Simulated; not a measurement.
System: PbSe.

Method: relaxed lattice of one prototype by several density functionals, zero stress, symmetry kept, spin-unpolarised plane waves. All runs: no spin-orbit coupling.

prototype NiAs; atoms in cell 4; periodic directions 3.

Predict the volume per atom by functional. The cases: PBE; HSE06; LDA; r2SCAN; PBEsol.

The least value, 27.878 Å³, is that of LDA, and the largest, 30.449 Å³, that of PBE.

| functional | volume per atom (Å³) | lattice constant a (Å) | lattice constant c (Å) |
| --- | --- | --- | --- |
| PBE | 30.449 | 4.308 | 7.576 |
| HSE06 | 29.887 | 4.284 | 7.520 |
| LDA | 27.878 | 4.168 | 7.412 |
| r2SCAN | 29.873 | 4.274 | 7.555 |
| PBEsol | 28.723 | 4.214 | 7.472 |

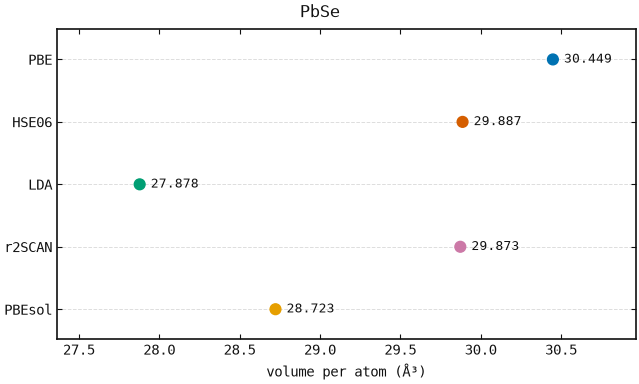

Cost: 5 timed runs behind this (inputs of 4 atoms) needed 26 s to 5.2 min of wall time each (median 68 s), on 2 threads of Intel Xeon at 2.5 GHz (Skylake/Cascade Lake). The hosts were shared, so the times are rough. The program was a development build.
